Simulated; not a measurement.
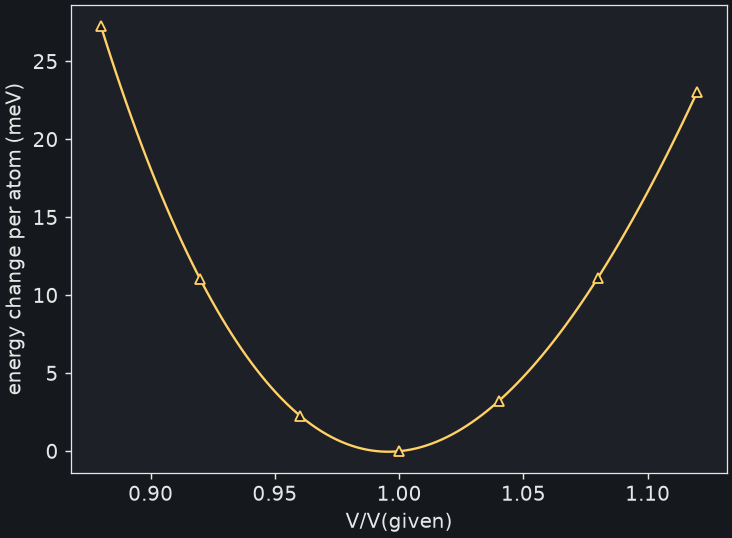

Plotted: energy change per atom against V/V(given) for Ba, space group Im-3m (No. 229).

Starting cell:
```yaml
crystal:
  lattice:
    - [-2.51249, 2.51249, 2.51249]
    - [2.51249, -2.51249, 2.51249]
    - [2.51249, 2.51249, -2.51249]
  atoms:
    - { symbol: Ba, position: [0.00000, 0.00000, 0.00000] }
```

Method: plane-wave DFT, scalar-relativistic PAW made under PBE with cores redone for the functional, no dispersion; the given relaxed cell is scaled uniformly, energy at zero smearing counts from the unscaled cell, pressure at the given Fermi-Dirac smearing is positive in compression. Level: PBE, no spin polarisation.

wave cutoff 420 eV; smearing width 0.1 eV; k mesh 15×15×15.

V(given) is 63.44 Å³/atom.

From this curve and the settings, what does the calculation give for the pressure at the same points?

The pressure falls from 1.31 GPa at V/V(given) 0.88 to −0.83 GPa at 1.12, and changes sign near 1.00.

```
V/V(given)  pressure (GPa)
      0.88            1.31
      0.92            0.80
      0.96            0.37
      1.00            0.00
      1.04           -0.32
      1.08           -0.60
      1.12           -0.83
```

Cost: 7 timed runs behind this (PBE equation of state) took 4.4 to 7.5 s of wall time each (median 6.4 s), on one thread (processor not recorded). The program was a development build.
